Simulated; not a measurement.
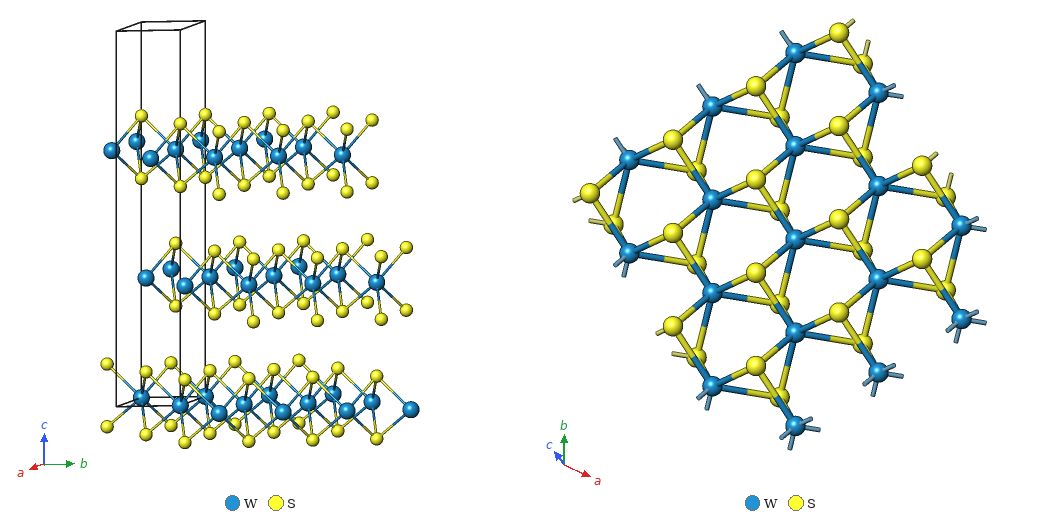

Left: the structure. Right: its underlying net. Nodes are coloured by element. One layer is drawn. Edges to nodes outside the piece are drawn as stubs.

The compound is WS₂ (space group R3m, No. 160), taken as the input geometry of an electronic-structure calculation (not necessarily at equilibrium); the starting structure was generated, so it need not be a known form of this composition.

Bonds are taken as S–W below 2.7 Å. Atoms with one bond or none are removed and atoms with two bonds are replaced by edges, until no such atom is left.

The result is a binodal (3,6)-connected, two-periodic (layers) net: S is a 3-connected node; W is a 6-connected node, in the ratio 2:1. It is the net of the trigonal-prismatic layers of 2H-MoS2. The layers lie parallel to (001).

```
node  links  point symbol        coordination sequence
   S      3           4^3  3 13 9 24 15 36 21 48 27 60
   W      6      4^3.6^12  6 6 18 12 30 18 42 24 54 30
```

Cost: the HSE06 single point behind this (3 atoms in its input) took 9.6 s on 4 threads of Arm Neoverse V1. Launch command: `dft run input.yaml --threads 4 --pin off --max-ram 3686MiB --backend cpu --events-out ev --progress --plain --runs-dir out`. The host was shared with other jobs. The program was a development build.
